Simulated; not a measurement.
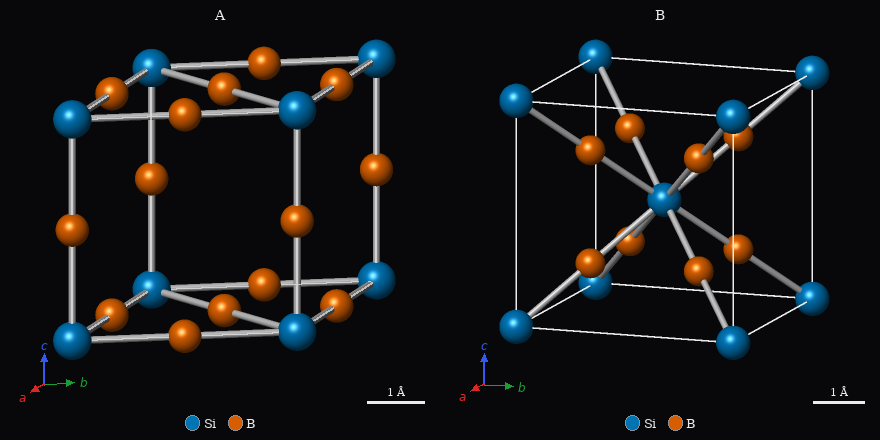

Two structures of SiB₄, each relaxed to rest (conventional cells in solid outline, small ones repeated, not to one scale). Method: DFT PBE, scalar-relativistic, plane waves, PAW, without spin polarisation.

**Name structures A and B.**

A: 5 atoms a cell on a primitive hexagonal lattice, P6/mmm. B: 10 atoms a cell on a body-centred cubic lattice, Im-3m.

**Compare their energies: which is lower?**

B is lower, by 179 meV/atom at this level of theory (energies at zero smearing). Volumes: A 11.2, B 9.4 Å³/atom.

One or both may be structure types tried for this composition rather than known phases.

Time and hardware: of two timed runs behind this (inputs of 5 atoms), the shorter needed 22 s of wall time and the longer 40 s, on one thread of Arm Neoverse V2. The hosts were shared, so the times are rough. The program was a development build.
